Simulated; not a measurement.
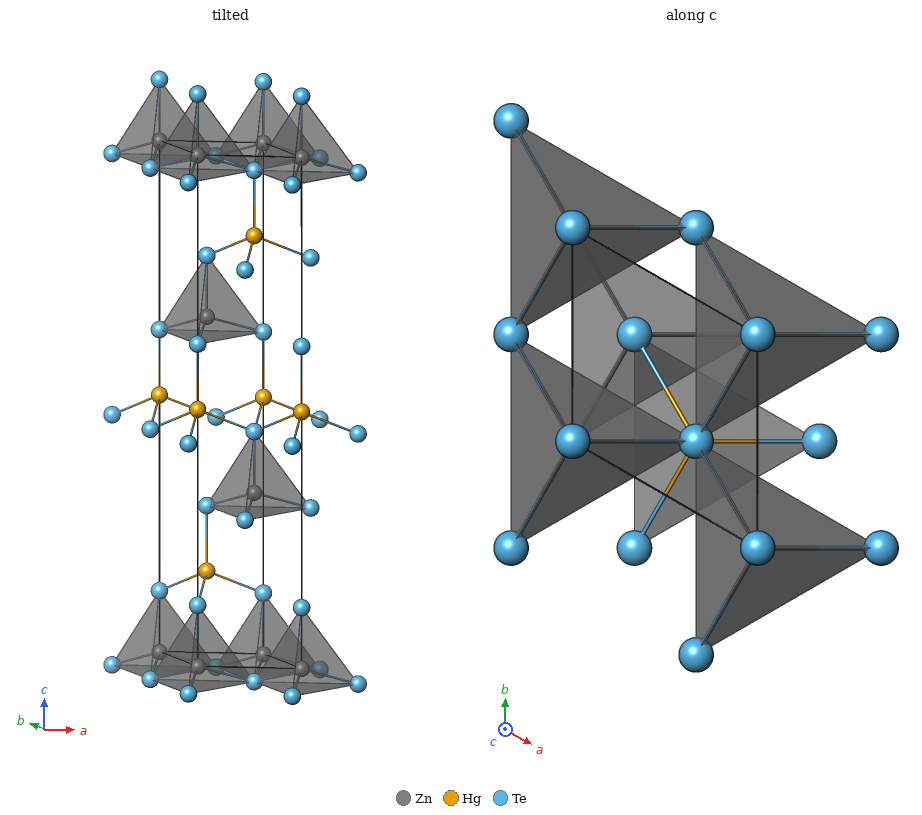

We look at a polyhedral model of the crystal slightly off an axis and along the c axis. The edges of the conventional unit cell are marked. Some atoms of the next cells are drawn as well.

ZnHgTe2, space group R3m (No. 160), a = 4.480 Å, b = 4.480 Å, c = 22.034 Å, α = 90.00°, β = 90.00°, γ = 120.00°. Origin of the cell: a structure type filled with these elements by a generator (whether the compound takes this form wasn't checked). Earlier steps of the study may have refined or changed the cell and positions. It was the input of a calculation with the program.

This one geometry was computed with an electronic-structure code (DFT, plane waves, PAW) at three levels of theory: HSE06, r2SCAN and PBE with spin-orbit coupling. It was relaxed beforehand with r2SCAN.

Q: How does the band gap change with the level of theory?

A: PBE with spin-orbit coupling: a gap of 0.06 eV, indirect; r2SCAN: a gap of 0.36 eV, direct; HSE06: a gap of 0.80 eV, direct.

Q: Collect the results in a table.

A:
| level | cutoff (eV) | k-mesh of the run's cell | gap (eV) | pressure (GPa) |
| --- | --- | --- | --- | --- |
| HSE06 | 420 | 4×4×4 | 0.80 | 0.3 |
| r2SCAN | 500 | 6×6×6 | 0.36 | 0.0 |
| PBE with spin-orbit coupling | 420 | 6×6×6 | 0.06 | 1.3 |

Gaps are taken on the k-mesh or band path of each run.

Cost: 3 timed runs behind this (inputs of 4 atoms) needed 37 s to 7.2 min of wall time each, on 2 threads of Arm Neoverse N1. Among them: r2SCAN single point, 37 s; HSE06 single point, 7.2 min. The times give a sense of scale, and aren't a controlled comparison. The hosts were shared, so the times are rough. The program was a development build.
